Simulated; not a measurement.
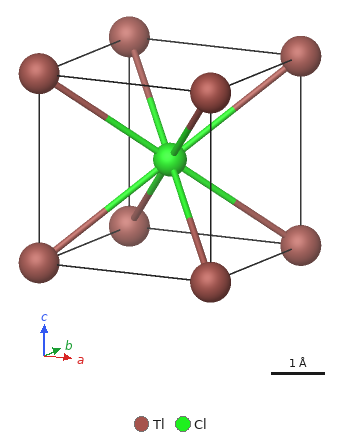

Normal modes of a crystal of TlCl (a generated structure) at a fixed volume, space group Pm-3m (No. 221), at the zone centre. The picture is a ball-and-stick view of the cell of the calculation, seen from a free direction.

The calculation used DFT LDA, scalar-relativistic, plane waves, PAW. (plane-wave cutoff 420 eV; k-point mesh 8 × 8 × 8; occupations fixed; no spin polarisation)

Frequencies are those without the non-analytic (LO–TO) term.

Q: List the optical modes.

A: The calculation's cell holds 2 atoms, so there are 3 optical modes, in 1 level. The optical modes span T₁u. No level is unstable.

```tsv
level	symmetry	frequency (cm⁻¹)	activity
1	T₁u	56	infrared-active
```

The displacement patterns (one member of each degenerate set):

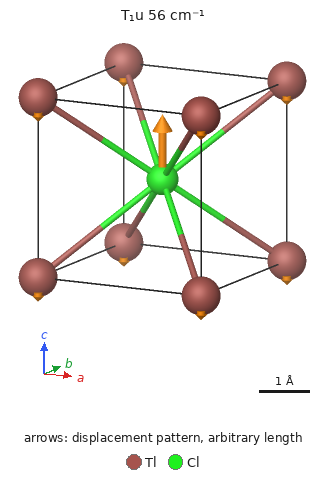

Time and hardware: the LDA phonon run behind this needed 17 s of wall time on one thread of Intel Xeon 6975P-C (Granite Rapids), with a peak memory of 0.55 GiB. The host was shared, and the program was a development build.
